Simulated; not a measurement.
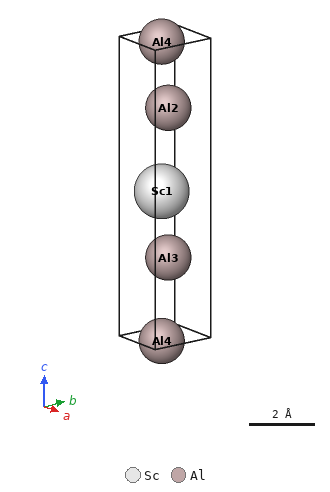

Figure 1. The input geometry of run A (spheres-only view of the cell of the calculation, seen slightly off an axis; atoms are numbered from 1 in the order of the input).

## ScAl3: a changed input and its effect

System: ScAl3 (4 atoms in the cell).
Method of run A: DFT PBE, scalar-relativistic, plane waves, PAW, no spin polarisation.

The structure was made by a generator, so it may or may not be a known phase. Text and figures count atoms from 1; the logs count them from 0 in places.

## The input, run A
```yaml
crystal:
  lattice:
    - [2.84020885, 0.0, 0.0]
    - [-1.42010443, 2.45969302, 0.0]
    - [0.0, 0.0, 9.34935947]
  atoms:
    - { symbol: Sc, position: [0.66666667, 0.33333333, 0.5] }
    - { symbol: Al, position: [0.33333333, 0.66666667, 0.75] }
    - { symbol: Al, position: [0.33333333, 0.66666667, 0.25] }
    - { symbol: Al, position: [0.66666667, 0.33333333, 0.0] }
basis:
  ecutwfc: 420
kpoints:
  mp_grid: { grid: [6, 6, 2] }
hamiltonian:
  xc: pbe
scf:
  occupations: { method: gaussian, width: 0.1 }
  lower_state_search: "off"
output:
  forces: true
  stress: true
  eigenvalues: true
```

Launched with:
```bash
dft run input.yaml --threads 1 --pin off --max-ram 2560MiB --backend cpu --events-out ev --progress --plain --runs-dir out
```

Hardware: 1 thread of AMD EPYC (Zen 3), 64 GiB of memory available, shared host.

## Output, shortened to warnings, some set-up lines, iterations and results (run A)
```
Basis set: ecut = 420 eV, 1279 PW (Γ), exchange–correlation on 40×40×128 points (8 copies of the dense FFT grid, shifted against one another)
Symmetry: 12 space group operations
k-points: 14 of 72 (time reversal used)
Initial density: superposition of atomic densities (neutral atoms: chi_scale 0, normalization atom), corrected by the library's trained network
[...]
SCF iter   1: F=—  HF=-3748.310495 eV  |F-HF|=—  |Δ(HF+E_count)|=         —  Δρ=6.08e-3  dr2=1.29e-1  ethr=1.77e-3  ⟨swp⟩=5.9  Hψ=1176  notcnv=0
SCF iter   2: F=—  HF=-3748.309077 eV  |F-HF|=—  |Δ(HF+E_count)|=   1.42e-3  Δρ=3.84e-3  dr2=1.27e-1  ethr=6.45e-4  ⟨swp⟩=1.9  Hψ=330  notcnv=0
SCF iter   3: F=—  HF=-3748.299011 eV  |F-HF|=—  |Δ(HF+E_count)|=   1.01e-2  Δρ=1.73e-3  dr2=5.63e-3  ethr=6.33e-4  ⟨swp⟩=2.0  Hψ=246  notcnv=0
SCF iter   4: F=—  HF=-3748.298558 eV  |F-HF|=—  |Δ(HF+E_count)|=   4.53e-4  Δρ=6.22e-4  dr2=1.21e-4  ethr=2.82e-5  ⟨swp⟩=1.2  Hψ=216  notcnv=0
SCF iter   5: F=—  HF=-3748.298577 eV  |F-HF|=—  |Δ(HF+E_count)|=   1.92e-5  Δρ=1.32e-4  dr2=1.21e-5  ethr=6.07e-7  ⟨swp⟩=2.4  Hψ=270  notcnv=0
SCF iter   6: F=—  HF=-3748.298564 eV  |F-HF|=—  |Δ(HF+E_count)|=   1.29e-5  Δρ=3.19e-5  dr2=3.34e-7  ethr=6.04e-8  ⟨swp⟩=1.9  Hψ=247  notcnv=0
SCF iter   7: F=-3748.298564 eV  HF=-3748.298564 eV  |F-HF|=1.12e-8  |Δ(HF+E_count)|=   4.29e-8  Δρ=4.49e-6  dr2=1.74e-8  ethr=5.00e-10  ⟨swp⟩=5.5  Hψ=846  notcnv=0
SCF 1 converged in 7 iterations: F = -3748.298564 eV  dr2 = 1.74e-8
SCF converged after 7 iterations
Free energy (F): -3748.298564 eV
Harris-Foulkes:  -3748.298564 eV  (|F-HF|=1.12e-8)
Internal energy: -3748.288790 eV  (E = F + TS)
E sigma→0 (E₀):  -3748.293677 eV
Entropy (-TS):   -0.009774 eV (-2.444 meV/atom)
Fermi energy:    9.920927 eV
--- Per-component energies (eV) ---
  E_band       = -111.014481
  E_kinetic    = 337.242679
  E_local      = -1565.400457  (includes V_loc(G=0)·N_el)
  E_nonlocal   = 117.078054
  E_hartree    = 674.535730
  E_xc         = -226.389124
  E_vxc        = -219.863064  (∫ρ·V_xc dr)
  E_paw        = -2359.055490  (= ΣΔE_a)
  E_vpaw       = -129.142214  (= ΣTr[D̂ρ^β])
  E_aug_tail   = 0.000003  (compensation charges beyond the density's cutoff)
  E_ewald      = -726.300185
  E_smearing   = -0.009774  (= −TS)
  E_closure    = -0.000000  (closes the sum)
  Σ components = -3748.298564   (vs F -3748.298564, Δ=0.00e0)
--- Forces (eV/Å), atoms counted from 1 ---
  atom   1  Sc    -0.00000000    -0.00000000     0.00000000
  atom   2  Al     0.00000000    -0.00000000     0.76470889
  atom   3  Al    -0.00000000    -0.00000000    -0.76470889
  atom   4  Al     0.00000000     0.00000000     0.00000000
  max |Σ_I F_I| component: 1.11e-16 eV/Å
--- Stress (GPa, compression-positive) ---
       13.585645      -0.000000       0.000000
       -0.000000      13.585645       0.000000
        0.000000       0.000000       5.939283
  P = ⅓ Tr σ = 11.0369 GPa (110.369 kbar)
```

For run B the input was changed thus:
```diff
-    - [2.84020885, 0.0, 0.0]
-    - [-1.42010443, 2.45969302, 0.0]
-    - [0.0, 0.0, 9.34935947]
+    - [3.0091982052, 0.0, 0.0]
+    - [-1.5045991026, 2.6060420907, 0.0]
+    - [0.0, 0.0, 9.417839807]
-    - { symbol: Sc, position: [0.66666667, 0.33333333, 0.5] }
-    - { symbol: Al, position: [0.33333333, 0.66666667, 0.75] }
-    - { symbol: Al, position: [0.33333333, 0.66666667, 0.25] }
-    - { symbol: Al, position: [0.66666667, 0.33333333, 0.0] }
+    - { symbol: Sc, position: [0.6666666667, 0.3333333333, 0.5], spin: 1.0 }
+    - { symbol: Al, position: [0.3333333333, 0.6666666667, 0.7588465997] }
+    - { symbol: Al, position: [0.3333333333, 0.6666666667, 0.2411534003] }
+    - { symbol: Al, position: [0.6666666667, 0.3333333333, 0.0] }
+  populations: true
+magnetization:
+  spin_polarized: true
```

Predict how the results change.

With the same functional and potentials, run B lies 93.6 meV per atom lower. The pressure goes from 11.04 to 0.07 GPa. The largest force goes from 0.765 to 0.001 eV/Å. The volume per atom goes from 16.33 to 18.46 Å³. With spin allowed, the absolute moment of the cell comes to 0.00 μB. The SCF takes 20 iterations against 7. The plane waves at Γ go from 1279 to 1387. The two runs start from different initial densities, which also moves the count.

## Output, shortened to warnings, some set-up lines, iterations and results (run B)
```
WARN: the starting moments were not kept: the SCF closed with an absolute magnetisation of 3.6e-6 μB, where they sum to 1 μB in size (1 site). That is at most 0.1 of that sum. Measured as dr2_m measures the in/out step, that magnetisation stands 1.0e-12 eV from none, at or under the dr2_threshold of 1.0e-7 eV: it is no larger than a step whose dr2_m would equal this threshold. The system may hold …
Basis set: ecut = 420 eV, 1387 PW (Γ), exchange–correlation on 48×48×128 points (8 copies of the dense FFT grid, shifted against one another)
Symmetry: 12 space group operations
k-points: 14 of 72 (time reversal used)
Initial density: superposition of atomic densities (chi_scale 0.1, normalization cell)
[...]
SCF iter   1: F=—  HF=-3749.136890 eV  |F-HF|=—  |Δ(HF+E_count)|=         —  Δρ=3.22e-2 (↑2.19e-2 ↓3.22e-2)  dr2=7.83e0  dr2_m=3.30e-1  M=0.374 μB ∫|m|=0.433 μB  β_m=0.30  …
SCF iter   2: F=—  HF=-3748.858481 eV  |F-HF|=—  |Δ(HF+E_count)|=   2.78e-1  Δρ=2.09e-2 (↑2.03e-2 ↓2.09e-2)  dr2=2.71e0  dr2_m=2.05e-1  M=0.261 μB ∫|m|=0.336 μB  β_m=0.30  …
SCF iter   3: F=—  HF=-3748.648287 eV  |F-HF|=—  |Δ(HF+E_count)|=   2.10e-1  Δρ=1.54e-2 (↑1.54e-2 ↓1.49e-2)  dr2=1.79e-1  dr2_m=1.43e-1  M=0.088 μB ∫|m|=0.210 μB  β_m=0.30  …
SCF iter   4: F=—  HF=-3748.643724 eV  |F-HF|=—  |Δ(HF+E_count)|=   4.56e-3  Δρ=1.19e-2 (↑9.84e-3 ↓1.19e-2)  dr2=6.72e-2  dr2_m=7.82e-2  M=0.081 μB ∫|m|=0.168 μB  β_m=0.30  …
SCF iter   5: F=—  HF=-3748.652284 eV  |F-HF|=—  |Δ(HF+E_count)|=   8.56e-3  Δρ=8.28e-3 (↑8.28e-3 ↓8.05e-3)  dr2=2.39e-3  dr2_m=4.47e-2  M=0.069 μB ∫|m|=0.127 μB  β_m=0.30  …
[... 11 lines ...]
SCF iter  17: F=-3748.673069 eV  HF=-3748.673069 eV  |F-HF|=1.22e-8  |Δ(HF+E_count)|=   3.24e-9  Δρ=8.61e-7 (↑7.77e-7 ↓8.61e-7)  dr2=1.33e-8  dr2_m=1.72e-10  M=-0.000 μB …
SCF iter  18: F=-3748.673069 eV  HF=-3748.673069 eV  |F-HF|=6.21e-10  |Δ(HF+E_count)|=  3.95e-10  Δρ=4.69e-7 (↑4.69e-7 ↓4.02e-7)  dr2=1.05e-9  dr2_m=1.10e-10  M=-0.000 μB …
SCF iter  19: F=-3748.673069 eV  HF=-3748.673069 eV  |F-HF|=1.08e-10  |Δ(HF+E_count)|=  5.13e-10  Δρ=2.15e-7 (↑2.15e-7 ↓2.07e-7)  dr2=2.65e-12  dr2_m=3.00e-11  M=-0.000 μB …
SCF iter  20: F=-3748.673069 eV  HF=-3748.673069 eV  |F-HF|=4.55e-12  |Δ(HF+E_count)|=  2.07e-10  Δρ=4.15e-8 (↑3.99e-8 ↓4.15e-8)  dr2=5.57e-13  dr2_m=1.07e-12  M=-0.000 μB …
SCF 1 converged in 20 iterations: F = -3748.673069 eV  dr2 = 5.57e-13
SCF converged after 20 iterations
Magnetization: -0.0000 μB (10.0000 up, 10.0000 down)
Absolute magnetization: 0.0000 μB (∫|ρ↑−ρ↓|, with the PAW one-centre terms)
Spin contamination: 0.0000 ħ² per cell (⟨S²⟩ above its minimum at these occupations)
Per-site moments (μB) at R_I (Å): [(-9.985197434259443e-7, 1.2348279318461541), (-1.445869223088835e-7, 1.179527871173879), (-1.4458692234917158e-7, 1.1795278711738792), (-4.6333983619663293e-7, 1.179527871173879)]
Free energy (F): -3748.673069 eV
Harris-Foulkes:  -3748.673069 eV  (|F-HF|=4.55e-12)
Internal energy: -3748.663318 eV  (E = F + TS)
E sigma→0 (E₀):  -3748.668193 eV
Entropy (-TS):   -0.009752 eV (-2.438 meV/atom)
Fermi energy:    8.623588 eV
--- Per-component energies (eV) ---
  E_band       = -138.624512
  E_kinetic    = 328.767197
  E_local      = -1487.799241  (includes V_loc(G=0)·N_el)
  E_nonlocal   = 115.170795
  E_hartree    = 624.233648
  E_xc         = -223.138107
  E_vxc        = -215.540354  (∫ρ·V_xc dr)
  E_paw        = -2357.843786  (= ΣΔE_a)
  E_vpaw       = -127.690248  (= ΣTr[D̂ρ^β])
  E_aug_tail   = 0.000005  (compensation charges beyond the density's cutoff)
  E_ewald      = -748.053829
  E_smearing   = -0.009752  (= −TS)
  E_closure    = -0.000000  (closes the sum)
  Σ components = -3748.673069   (vs F -3748.673069, Δ=0.00e0)
--- Forces (eV/Å), atoms counted from 1 ---
  atom   1  Sc    -0.00000000    -0.00000000     0.00000000
  atom   2  Al     0.00000000    -0.00000000     0.00100277
  atom   3  Al     0.00000000    -0.00000000    -0.00100277
  atom   4  Al     0.00000000     0.00000000     0.00000000
  max |Σ_I F_I| component: 8.56e-17 eV/Å
--- Stress (GPa, compression-positive) ---
        0.084689       0.000000       0.000000
        0.000000       0.084689       0.000000
        0.000000       0.000000       0.048137
  P = ⅓ Tr σ = 0.0725 GPa (0.725 kbar)
--- Löwdin populations: 4 sites ---
  site symbol       q [e]    m [muB]
     0     Sc     10.6012    -0.0000
     1     Al      3.1494    -0.0000
     2     Al      3.1494    -0.0000
     3     Al      2.9222    -0.0000
  spilling = 0.008893 (of n_electrons = 20.000000)
```

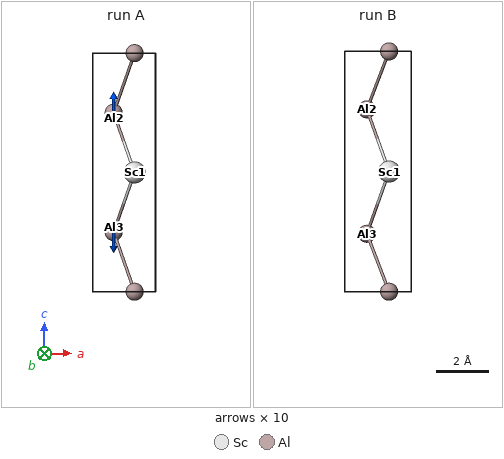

Figure 2. The two input geometries at one scale (ball-and-stick view of the cell of the calculation, along the b axis). The blue arrows on the first give the shifts of the atoms relative to the cell, magnified 10 times. The largest moves relative to the cell, 0.083 Å, are those of Al atoms. Sc stays in place. Cell: a = b 2.840 → 3.009 Å (+5.9 %), c 9.349 → 9.418 Å (+0.7 %). Volume +13.1 %. Among the contacts that change: Al–Al 2.840 → 3.009 Å, Sc–Sc 2.840 → 3.009 Å, Al–Sc 2.855 → 2.994 Å, Al–Al 2.855 → 2.859 Å.

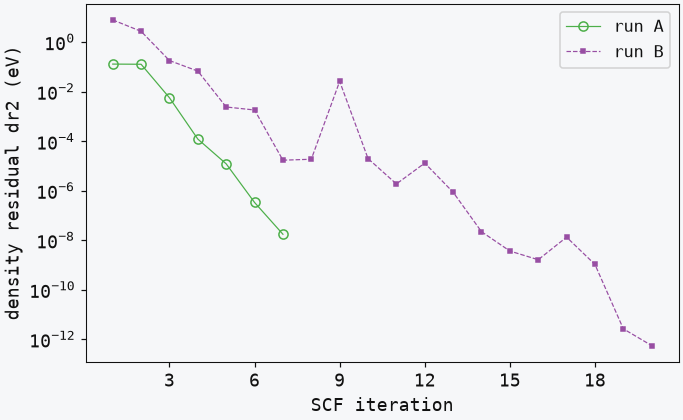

Figure 3. Convergence of the two runs: density residual dr2 against the SCF iteration. Run A takes 7 iterations in all, and run B takes 20.

## The two runs side by side

```csv
quantity,run A,run B
outcome,converged,converged
free energy per atom (eV),−937.0746,−937.1683
"energy per atom, smearing taken to zero (eV)",−937.0734,−937.1670
gap on the mesh (eV),0.00,0.00
pressure (GPa),11.04,0.07
volume per atom (Å³),16.33,18.46
largest force (eV/Å),0.765,0.001
SCF iterations,7,20
irreducible k-points,14,14
plane waves at Γ,1279,1387
net moment of the cell (μB),–,0.00
absolute moment of the cell (μB),–,0.00
wall time (shared host),1.1 s,5.1 s
```

For run B: Warnings: starting moments were lost or changed.
